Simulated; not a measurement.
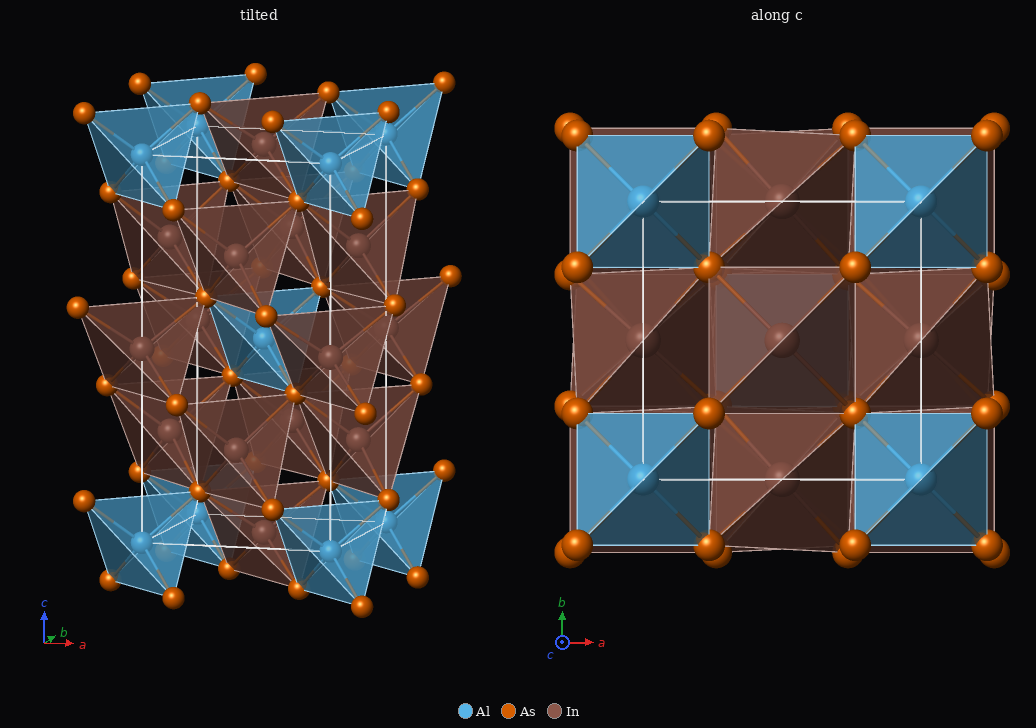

View slightly off an axis and along the c axis, drawn as a polyhedral model. Lines trace the edges of the conventional unit cell. Some atoms of the next cells are drawn as well.

AlIn$_{3}$As$_{4}$, space group I-42m (No. 121), a = 5.997 Å, b = 5.997 Å, c = 11.978 Å, α = 90.00°, β = 90.00°, γ = 90.00°. The initial geometry was a structure type filled with these elements by a generator (whether the compound takes this form wasn't checked). Earlier steps of the study, as a rule a relaxation of our own, may have changed the cell and positions, so they can lie some per cent off the listed ones. The program was used for an electronic-structure calculation on it.

This one geometry was computed with an electronic-structure code (DFT, plane waves, PAW) at five levels of theory: r2SCAN, PBE with spin-orbit coupling, PBE, HSE06 and PBE0. It was relaxed beforehand with r2SCAN.

Question: Which level gives the highest pressure at this volume, and what does that say about its equilibrium volume?

Answer: Highest: PBE with spin-orbit coupling (1.9 GPa) and PBE (2.0 GPa), which points to the largest equilibrium volume. Lowest, with the smallest volume: r2SCAN (0.0 GPa), HSE06 (0.0 GPa) and PBE0 (-0.2 GPa). Levels within 0.5 GPa of each other can't be told apart.

Question: How does the band gap change with the level of theory?

Answer: PBE with spin-orbit coupling: a gap of 0.09 eV, direct; PBE: a gap of 0.20 eV, direct; r2SCAN: a gap of 0.67 eV, direct; HSE06: a gap of 0.94 eV, direct; PBE0: a gap of 1.50 eV, direct.

Question: Collect the results in a table.

Answer:
| level | cutoff (eV) | k-mesh of the run's cell | gap (eV) | pressure (GPa) |
| --- | --- | --- | --- | --- |
| r2SCAN | 500 | 6×6×6 | 0.67 | 0.0 |
| PBE with spin-orbit coupling | 420 | 6×6×6 | 0.09 | 1.9 |
| PBE | 420 | 6×6×6 | 0.20 | 2.0 |
| HSE06 | 420 | 4×4×4 | 0.94 | 0.0 |
| PBE0 | 420 | 4×4×4 | 1.50 | -0.2 |

Gaps are taken on the k-mesh, the band path or extra points of each run.

Time and hardware: 5 timed runs behind this (inputs of 8 atoms) needed 7.9 s to 2.4 min of wall time each (median 35 s), on 4 threads of AMD EPYC 9R45 (Zen 5). For example: PBE band structure, 7.9 s; r2SCAN single point, 8.8 s; PBE0 single point, 2.3 min; HSE06 single point, 2.4 min. Launch command: `dft run input.yaml --threads 4 --pin off --max-ram 6451MiB --backend cpu --events-out ev --progress --plain --runs-dir out`. The times give a sense of scale, and aren't a controlled comparison. The hosts were shared with other jobs. The program was a development build.
